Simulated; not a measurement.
# What a change does: single-point calculation on Li$_{2}$NbO$_{6}$

System: Li$_{2}$NbO$_{6}$ (P-3m1, 9 atoms in the cell).
Method of the first run: DFT PBE, scalar-relativistic, plane waves, PAW, spin-polarised.

The structure was made by a generator, so it may or may not be a known phase. Text and figures count atoms from 1; the logs count them from 0 in places.

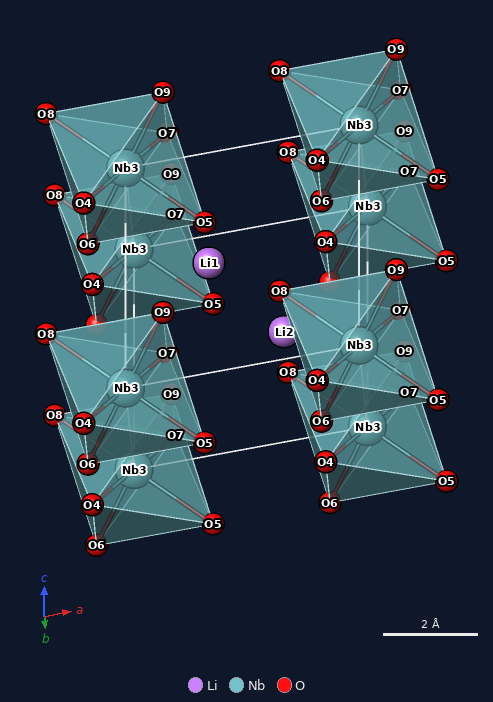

The structure (polyhedral view of the cell of the calculation, seen at an oblique angle; polyhedra are completed across the faces of the cell; atoms are numbered from 1 in the order of the input). An atom can appear more than once, as a periodic image.

Input, the first run:
```yaml
crystal:
  lattice:
    - [5.88357, 0.0, 0.0]
    - [-2.941785, 5.09532108, 0.0]
    - [0.0, 0.0, 4.9421988]
  atoms:
    - { symbol: Li, position: [0.33333333, 0.66666667, 0.75] }
    - { symbol: Li, position: [0.66666667, 0.33333333, 0.25] }
    - { symbol: Nb, position: [0.0, 0.0, 0.0] }
    - { symbol: O, position: [0.83333333, 0.66666667, 0.75] }
    - { symbol: O, position: [0.33333333, 0.16666667, 0.75] }
    - { symbol: O, position: [0.83333333, 0.16666667, 0.75] }
    - { symbol: O, position: [0.16666667, 0.33333333, 0.25] }
    - { symbol: O, position: [0.66666667, 0.83333333, 0.25] }
    - { symbol: O, position: [0.16666667, 0.83333333, 0.25] }
basis:
  ecutwfc: 420
kpoints:
  mp_grid: { grid: [3, 3, 4] }
hamiltonian:
  xc: pbe
scf:
  occupations: { method: gaussian, width: 0.1 }
  lower_state_search: "off"
output:
  forces: true
  stress: true
  eigenvalues: true
  populations: true
magnetization:
  spin_polarized: true
```

Launched with:
```bash
dft run input.yaml --threads 1 --pin off --max-ram 2560MiB --backend cpu --events-out ev --progress --plain --runs-dir out
```

Hardware: 1 thread of Intel Xeon @ 2.50GHz (Skylake/Cascade Lake), 189 GiB of memory available, shared host.

Output, shortened to warnings, some set-up lines, iterations and results (the first run):
```
Basis set: ecut = 420 eV, 2861 PW (Γ), exchange–correlation on 80×80×72 points (8 copies of the dense FFT grid, shifted against one another)
Symmetry: 12 space group operations
k-points: 10 of 36
Initial density: superposition of atomic densities (chi_scale 0.1, normalization cell, long waves kept (reshape's long-wave potential 0.06 eV rms))
[...]
SCF iter   1: F=—  HF=-8356.633276 eV  |F-HF|=—  |Δ(HF+E_count)|=         —  Δρ=2.73e-2 (↑2.73e-2 ↓2.73e-2)  dr2=3.22e0  dr2_m=0.00e0  M=0.000 μB ∫|m|=0.000 μB  β_m=0.30  …
SCF iter   2: F=—  HF=-8356.348818 eV  |F-HF|=—  |Δ(HF+E_count)|=   2.84e-1  Δρ=1.71e-2 (↑1.71e-2 ↓1.71e-2)  dr2=1.11e0  dr2_m=0.00e0  M=0.000 μB ∫|m|=0.000 μB  β_m=0.50  …
SCF iter   3: F=—  HF=-8355.575171 eV  |F-HF|=—  |Δ(HF+E_count)|=   7.74e-1  Δρ=5.51e-2 (↑5.51e-2 ↓5.42e-2)  dr2=2.35e-1  dr2_m=3.99e0  M=5.000 μB ∫|m|=5.000 μB  ethr=2.02e-3 …
SCF iter   4: F=—  HF=-8357.459988 eV  |F-HF|=—  |Δ(HF+E_count)|=         —  Δρ=1.44e-2 (↑1.22e-2 ↓1.44e-2)  dr2=2.64e-1  dr2_m=1.81e-1  M=5.000 μB ∫|m|=5.540 μB  β_m=0.50  …
SCF iter   5: F=—  HF=-8357.529840 eV  |F-HF|=—  |Δ(HF+E_count)|=   6.99e-2  Δρ=8.90e-3 (↑8.23e-3 ↓8.90e-3)  dr2=1.14e-1  dr2_m=7.83e-2  M=5.000 μB ∫|m|=5.659 μB  β_m=0.75  …
SCF iter   6: F=—  HF=-8357.604771 eV  |F-HF|=—  |Δ(HF+E_count)|=   7.49e-2  Δρ=2.44e-3 (↑1.39e-3 ↓2.44e-3)  dr2=3.09e-2  dr2_m=5.98e-4  M=5.000 μB ∫|m|=5.905 μB  β_m=0.70  …
SCF iter   7: F=—  HF=-8357.603922 eV  |F-HF|=—  |Δ(HF+E_count)|=   8.49e-4  Δρ=1.01e-3 (↑5.70e-4 ↓1.01e-3)  dr2=4.81e-3  dr2_m=1.56e-4  M=5.000 μB ∫|m|=5.912 μB  β_m=0.85  …
SCF iter   8: F=—  HF=-8357.605390 eV  |F-HF|=—  |Δ(HF+E_count)|=   1.47e-3  Δρ=3.77e-4 (↑3.77e-4 ↓2.60e-4)  dr2=1.02e-3  dr2_m=4.33e-5  M=5.000 μB ∫|m|=5.914 μB  β_m=0.92  …
SCF iter   9: F=—  HF=-8357.605567 eV  |F-HF|=—  |Δ(HF+E_count)|=   1.77e-4  Δρ=9.64e-5 (↑8.16e-5 ↓9.64e-5)  dr2=1.23e-4  dr2_m=1.11e-6  M=5.000 μB ∫|m|=5.907 μB  β_m=0.96  …
SCF iter  10: F=—  HF=-8357.605574 eV  |F-HF|=—  |Δ(HF+E_count)|=   7.01e-6  Δρ=3.31e-5 (↑3.01e-5 ↓3.31e-5)  dr2=1.11e-5  dr2_m=1.26e-7  M=5.000 μB ∫|m|=5.905 μB  β_m=0.98  …
SCF iter  11: F=—  HF=-8357.605664 eV  |F-HF|=—  |Δ(HF+E_count)|=   9.04e-5  Δρ=1.23e-5 (↑1.05e-5 ↓1.23e-5)  dr2=8.33e-7  dr2_m=6.09e-8  M=5.000 μB ∫|m|=5.905 μB  β_m=0.99  …
SCF iter  12: F=-8357.605665 eV  HF=-8357.605665 eV  |F-HF|=7.47e-8  |Δ(HF+E_count)|=   1.02e-6  Δρ=3.92e-6 (↑2.06e-6 ↓3.92e-6)  dr2=3.64e-8  dr2_m=5.21e-9  M=5.000 μB …
SCF 1 converged in 12 iterations: F = -8357.605665 eV  dr2 = 3.64e-8
SCF converged after 12 iterations
Magnetization: 5.0000 μB (30.0000 up, 25.0000 down)
Absolute magnetization: 5.9048 μB (∫|ρ↑−ρ↓|, with the PAW one-centre terms)
Spin contamination: 0.0938 ħ² per cell (⟨S²⟩ above its minimum at these occupations)
Per-site moments (μB) at R_I (Å): [(-0.011549828983328772, 1.2134863119112747), (-0.011549828983328734, 1.2134863119112744), (-0.20356468775493375, 0.8663759723127706), (0.8227647896272418, 0.8663759723127709), (0.8227647896272412, 0.8663759723127706), (0.8227647896272418, 0.8663759723127709), …
Free energy (F): -8357.605665 eV
Harris-Foulkes:  -8357.605665 eV  (|F-HF|=7.47e-8)
Internal energy: -8357.585282 eV  (E = F + TS)
E sigma→0 (E₀):  -8357.595474 eV
Entropy (-TS):   -0.020383 eV (-2.265 meV/atom)
Fermi energy:    1.154461 eV
--- Per-component energies (eV) ---
  E_band       = -660.957942
  E_kinetic    = 1438.885518
  E_local      = -4379.540751  (includes V_loc(G=0)·N_el)
  E_nonlocal   = 338.385573
  E_hartree    = 1531.038004
  E_xc         = -624.468434
  E_vxc        = -784.238498  (∫ρ·V_xc dr)
  E_paw        = -4054.698453  (= ΣΔE_a)
  E_vpaw       = -336.536850  (= ΣTr[D̂ρ^β])
  E_aug_tail   = 0.013981  (compensation charges beyond the density's cutoff)
  E_ewald      = -2607.200720
  E_smearing   = -0.020383  (= −TS)
  E_closure    = -0.000000  (closes the sum)
  Σ components = -8357.605665   (vs F -8357.605665, Δ=0.00e0)
--- Forces (eV/Å), atoms counted from 1 ---
  atom   1  Li    -0.00000000     0.00000000    -0.32101520
  atom   2  Li     0.00000000    -0.00000000     0.32101520
  atom   3  Nb     0.00000000     0.00000000     0.00000000
  atom   4  O      0.00000000     1.45674288     1.23524482
  atom   5  O     -1.26157634    -0.72837144     1.23524482
  atom   6  O      1.26157634    -0.72837144     1.23524482
  atom   7  O     -0.00000000    -1.45674288    -1.23524482
  atom   8  O      1.26157634     0.72837144    -1.23524482
  atom   9  O     -1.26157634     0.72837144    -1.23524482
  max |Σ_I F_I| component: 4.44e-16 eV/Å
--- Stress (GPa, compression-positive) ---
      -12.816178       0.000000      -0.000000
        0.000000     -12.816178       0.000000
       -0.000000       0.000000     -15.634281
  P = ⅓ Tr σ = -13.7555 GPa (-137.555 kbar)
--- Löwdin populations: 9 sites ---
  site symbol       q [e]    m [muB]
     0     Li      2.2212    -0.0266
     1     Li      2.2212    -0.0266
     2     Nb     11.5434    -0.4934
     3      O      6.4603     0.9328
     4      O      6.4603     0.9328
     5      O      6.4603     0.9328
     6      O      6.4603     0.9328
     7      O      6.4603     0.9328
[...]
```

The second run used a changed input.

The two runs side by side:

| quantity | the first run | the second run |
| --- | --- | --- |
| outcome | converged | converged |
| free energy per atom (eV) | −928.6229 | −928.4813 |
| energy per atom, smearing taken to zero (eV) | −928.6217 | −928.4748 |
| gap on the mesh (eV) | 0.00 | 0.00 |
| net moment of the cell (μB) | 5.00 | – |
| absolute moment of the cell (μB) | 5.90 | – |
| pressure (GPa) | −13.76 | −15.29 |
| largest force (eV/Å) | 1.910 | 1.886 |
| SCF iterations | 12 | 7 |
| irreducible k-points | 10 | 10 |
| plane waves at Γ | 2861 | 2861 |
| wall time (shared host) | 15 s | 6.2 s |

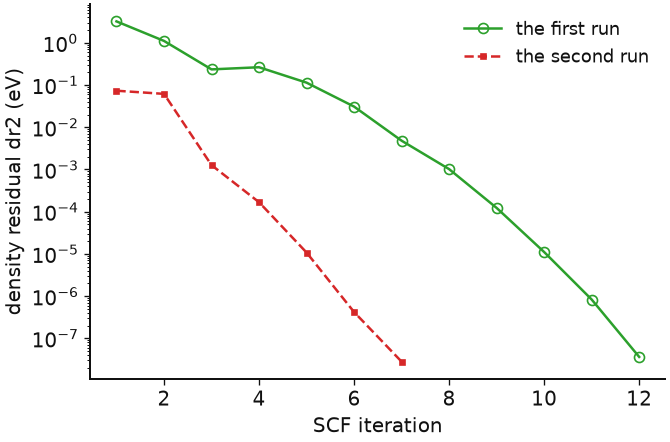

Convergence of the two runs: density residual dr2 against the SCF iteration. The first run takes 12 iterations in all, and the second run takes 7.

Which change of the input explains these differences?

The change (lines with − go, lines with + come):
```diff
-  populations: true
-magnetization:
-  spin_polarized: true
```

With the same functional and potentials, the second run lies 141.6 meV per atom higher. The pressure goes from −13.76 to −15.29 GPa. The largest force goes from 1.910 to 1.886 eV/Å. The SCF takes 7 iterations against 12. On the same kind of shared host the second run took about 0.4 times as long. The two runs start from different initial densities, which also moves the count.

Output, shortened to warnings, some set-up lines, iterations and results (the second run):
```
Basis set: ecut = 420 eV, 2861 PW (Γ), exchange–correlation on 80×80×72 points (8 copies of the dense FFT grid, shifted against one another)
Symmetry: 12 space group operations
k-points: 10 of 36
Initial density: superposition of atomic densities (neutral atoms: chi_scale 0, normalization atom), corrected by the library's trained network
[...]
SCF iter   1: F=—  HF=-8356.338767 eV  |F-HF|=—  |Δ(HF+E_count)|=         —  Δρ=9.81e-3  dr2=7.34e-2  ethr=1.77e-3  ⟨swp⟩=5.3  Hψ=1325  notcnv=0  defer=19
SCF iter   2: F=—  HF=-8356.341101 eV  |F-HF|=—  |Δ(HF+E_count)|=   2.33e-3  Δρ=9.28e-3  dr2=6.18e-2  ethr=1.33e-4  ⟨swp⟩=2.1  Hψ=768  notcnv=0  defer=23
SCF iter   3: F=—  HF=-8356.331598 eV  |F-HF|=—  |Δ(HF+E_count)|=   9.50e-3  Δρ=7.32e-4  dr2=1.27e-3  ethr=1.12e-4  ⟨swp⟩=2.3  Hψ=582  notcnv=0  defer=23
SCF iter   4: F=—  HF=-8356.331602 eV  |F-HF|=—  |Δ(HF+E_count)|=   4.10e-6  Δρ=4.34e-4  dr2=1.68e-4  ethr=2.31e-6  ⟨swp⟩=2.2  Hψ=533  notcnv=0  defer=23
SCF iter   5: F=—  HF=-8356.331647 eV  |F-HF|=—  |Δ(HF+E_count)|=   4.41e-5  Δρ=7.68e-5  dr2=1.08e-5  ethr=3.06e-7  ⟨swp⟩=2.2  Hψ=556  notcnv=0  defer=23
SCF iter   6: F=—  HF=-8356.331544 eV  |F-HF|=—  |Δ(HF+E_count)|=   1.03e-4  Δρ=2.67e-5  dr2=4.21e-7  ethr=1.96e-8  ⟨swp⟩=2.0  Hψ=508  notcnv=0  defer=23
SCF iter   7: F=-8356.331544 eV  HF=-8356.331544 eV  |F-HF|=3.18e-8  |Δ(HF+E_count)|=   4.05e-7  Δρ=6.79e-6  dr2=2.81e-8  ethr=1.82e-10  ⟨swp⟩=9.0  Hψ=1400  notcnv=0
SCF 1 converged in 7 iterations: F = -8356.331544 eV  dr2 = 2.81e-8
SCF converged after 7 iterations
Free energy (F): -8356.331544 eV
Harris-Foulkes:  -8356.331544 eV  (|F-HF|=3.18e-8)
Internal energy: -8356.215074 eV  (E = F + TS)
E sigma→0 (E₀):  -8356.273309 eV
Entropy (-TS):   -0.116470 eV (-12.941 meV/atom)
Fermi energy:    0.720778 eV
--- Per-component energies (eV) ---
  E_band       = -662.724133
  E_kinetic    = 1436.475731
  E_local      = -4373.371403  (includes V_loc(G=0)·N_el)
  E_nonlocal   = 337.009533
  E_hartree    = 1526.820544
  E_xc         = -623.245259
  E_vxc        = -782.632440  (∫ρ·V_xc dr)
  E_paw        = -4052.717403  (= ΣΔE_a)
  E_vpaw       = -333.864214  (= ΣTr[D̂ρ^β])
  E_aug_tail   = 0.013904  (compensation charges beyond the density's cutoff)
  E_ewald      = -2607.200720
  E_smearing   = -0.116470  (= −TS)
  E_closure    = -0.000000  (closes the sum)
  Σ components = -8356.331544   (vs F -8356.331544, Δ=0.00e0)
--- Forces (eV/Å), atoms counted from 1 ---
  atom   1  Li    -0.00000000     0.00000000    -0.27432478
  atom   2  Li     0.00000000    -0.00000000     0.27432478
  atom   3  Nb     0.00000000     0.00000000     0.00000000
  atom   4  O      0.00000000     1.40011197     1.26398960
  atom   5  O     -1.21253254    -0.70005599     1.26398960
  atom   6  O      1.21253254    -0.70005599     1.26398960
  atom   7  O     -0.00000000    -1.40011197    -1.26398960
  atom   8  O      1.21253254     0.70005599    -1.26398960
  atom   9  O     -1.21253254     0.70005599    -1.26398960
  max |Σ_I F_I| component: 2.22e-16 eV/Å
--- Stress (GPa, compression-positive) ---
      -14.829398      -0.000000      -0.000000
        0.000000     -14.829398       0.000000
       -0.000000       0.000000     -16.202150
  P = ⅓ Tr σ = -15.2870 GPa (-152.870 kbar)
```

For the first run: Warnings: spin is on but no starting moments are given. The cell is under a tension of 13.8 GPa at this level, so it is not at its volume of zero pressure. For the second run: The cell holds an odd number of electrons but the run has no spin polarisation. The cell is under a tension of 15.3 GPa at this level, so it is not at its volume of zero pressure.
